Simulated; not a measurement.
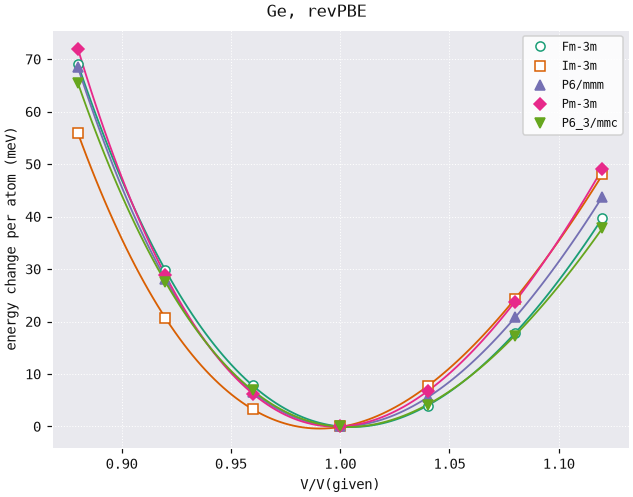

Computed with an electronic-structure code: plane-wave DFT, scalar-relativistic PAW made under PBE with cores redone for the functional, no dispersion; the given relaxed cell is scaled uniformly, energy at zero smearing counts from the unscaled cell, pressure at the given Fermi-Dirac smearing is positive in compression. Level: revPBE, no spin polarisation.

wave cutoff 420 eV; smearing width 0.1 eV.

**Figure.** Energy change per atom against V/V(given), with one curve for each structure, for Ge. Each energy curve has its own zero, so the curves don't rank the structures.

Settings that differ: Fm-3m: k mesh 14×14×14; Im-3m: k mesh 15×15×15; P6/mmm: k mesh 8×8×13; Pm-3m: k mesh 13×13×13; P6_3/mmc: k mesh 13×13×8; V(given) differs: Fm-3m 19.93 Å³/atom, Im-3m 19.69 Å³/atom, P6/mmm 19.73 Å³/atom, Pm-3m 20.35 Å³/atom, P6_3/mmc 19.71 Å³/atom.

The fitted equilibrium volumes, smallest first, are Im-3m 19.51, P6/mmm 19.73, P6_3/mmc 19.77, Fm-3m 20.03, Pm-3m 20.30 Å³/atom. The fitted bulk moduli, smallest first, are P6_3/mmc 55.4, Fm-3m 58.0, Im-3m 59.0, P6/mmm 60.9, Pm-3m 64.3 GPa.

Run times: 35 timed runs behind this (revPBE equation of state) took 0.61 to 3.4 s of wall time each (median 1.2 s), on 2 threads of Arm Neoverse V2 or Intel Xeon Platinum 8488C (Sapphire Rapids), where recorded. Some hosts were shared with other jobs. The program was a development build.
